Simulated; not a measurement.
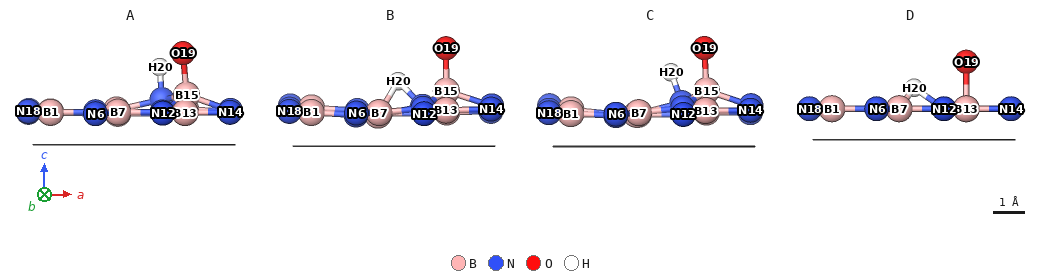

4 geometries from one relaxation of a slab of composition B$_{9}$HN$_{9}$O, in shuffled order. Style: ball-and-stick. Shown: the cell of the calculation, outlined in the plane, without the vacuum (origin shifted), along the b axis.

It is OH on hBN monolayer, set down by a guess. The run was meant to prepare an end point of a later path (dissociation) calculation, from a guessed geometry.

The calculation used DFT LDA, scalar-relativistic, plane waves, PAW. Set-up: plane-wave cutoff 420 eV; k-point mesh 2 × 2 × 1; occupations gaussian; smearing width 0.05 eV; collinear spin; atoms relaxed in a fixed cell; force threshold 0.03 eV/Å; at most 60 steps.

Q: Order the frames from highest to lowest energy.

A: D, B, C, A. They are steps 0, 3, 6, 12, at +5.074 eV per cell of the calculation, +1.568 eV per cell of the calculation, +0.326 eV per cell of the calculation relative to the last. Over 12 geometry steps the energy falls by 5.074 eV per cell of the calculation. Largest force component: 5.9 eV/Å at the start, 0.014 eV/Å at the end. The largest move relative to the layer's centre is that of the H atom, 1.28 Å at 58° to the normal (+c side). Largest moves by element: H 1.28 Å, O 0.50 Å, B 0.45 Å, N 0.32 Å. The cell stays as it was. Some distances before and after: B–H 1.181 → 1.972 Å, H–N 1.448 → 1.053 Å, B–N 1.449 → 1.625 Å, B–O 1.520 → 1.407 Å. Bond angles that change, for instance: N–B–O 90.0° → 114.4°, N–B–O 90.0° → 105.4°, N–B–N 120.0° → 112.4°.

Limits of the set-up: the periodic images lie only 7.5 Å apart, so the values are limited by the cell's size.

Run time: the LDA relaxation behind this (20 atoms in its input) took 98 s on 2 threads of Arm Neoverse V1. The command was `dft run input.yaml --threads 2 --pin off --max-ram 5120MiB --backend cpu --events-out ev --progress --plain --runs-dir out`. The host was shared, so the time is rough. The program was a development build.
